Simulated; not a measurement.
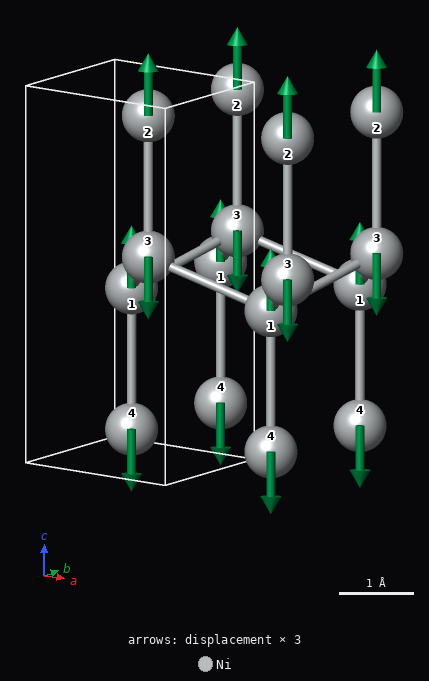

A relaxation of crystalline Ni (built on the lonsdaleite_194 type) (coarse preliminary run). The starting structure is drawn; green arrows show the displacements (the part carried along by the change of the cell is left out), 3 times their true length.

A ball-and-stick model of the cell of the calculation, repeated 2 × 2 × 1 with one cell outlined, seen slightly off an axis.

Case: lonsdaleite type (P6_3/mmc, No. 194).

The calculation used an electronic-structure code, DFT PBEsol, scalar-relativistic, plane waves, PAW.

The input:
```yaml
crystal:
  lattice:
    - [3.1134122001, 0.0, 0.0]
    - [-1.5567061001, 2.6962940578, 0.0]
    - [0.0, 0.0, 5.1371301302]
  atoms:
    - { symbol: Ni, position: [0.3333333333, 0.6666666667, 0.4375], spin: 0.83 }
    - { symbol: Ni, position: [0.6666666667, 0.3333333333, 0.9375], spin: 0.83 }
    - { symbol: Ni, position: [0.6666666667, 0.3333333333, 0.5625], spin: 0.83 }
    - { symbol: Ni, position: [0.3333333333, 0.6666666667, 0.0625], spin: 0.83 }
basis:
  ecutwfc: 420
kpoints:
  mp_grid: { grid: [6, 6, 4] }
hamiltonian:
  xc: pbesol
scf:
  occupations: { method: gaussian, width: 0.1 }
  lower_state_search: "off"
output:
  forces: true
  stress: true
  eigenvalues: true
  populations: true
magnetization:
  spin_polarized: true
relax:
  adjacent_minimum: "off"
  f_tol: 0.04
  max_steps: 70
  cell: { stress_tol: 0.4 }
```

Describe the change and its energy.

The largest moves relative to the cell, 0.28 Å, are those of Ni1, Ni2, Ni3 and Ni4. Ni2 goes along +c. The volume changes by +34.0 %, with a = b 3.113 → 3.832 Å (+23.1 %), c 5.137 → 4.545 Å (−11.5 %). Among the contacts that change: Ni1–Ni4 3.211 → 2.273 Å, Ni1–Ni4 (another image) 1.926 → 2.273 Å, Ni1–Ni3 1.909 → 2.212 Å. New near contacts form: Ni1–Ni4 (3.21 → 2.27 Å), Ni2–Ni3 (3.21 → 2.27 Å). Among the angles between lasting bonds that change: Ni3–Ni1–Ni4 109.7° → 90.0°, Ni3–Ni1–Ni3 109.3° → 120.0°. The space group (tolerance 0.01 Å) goes from P6_3/mmc (No. 194) to P6/mmm (No. 191). Over 11 accepted moves (14 points after the start) the energy falls by 5.392 eV per cell of the calculation. The largest force component goes from 0.23 to under 0.0001 eV/Å. Pressure: 98.59 GPa at the start and −0.03 GPa at the end. The line search rejected the trial step at point 7 of the run, counted from 0. The SCF was repeated twice at an unchanged geometry on a basis and grid sized afresh for the cell, which shifted the energy by 0.372 eV per cell of the calculation at most.

Run time: the PBEsol cell relaxation behind this (4 atoms in its input) took 55 s (wall time) on one thread (processor not recorded). The program was a development build.
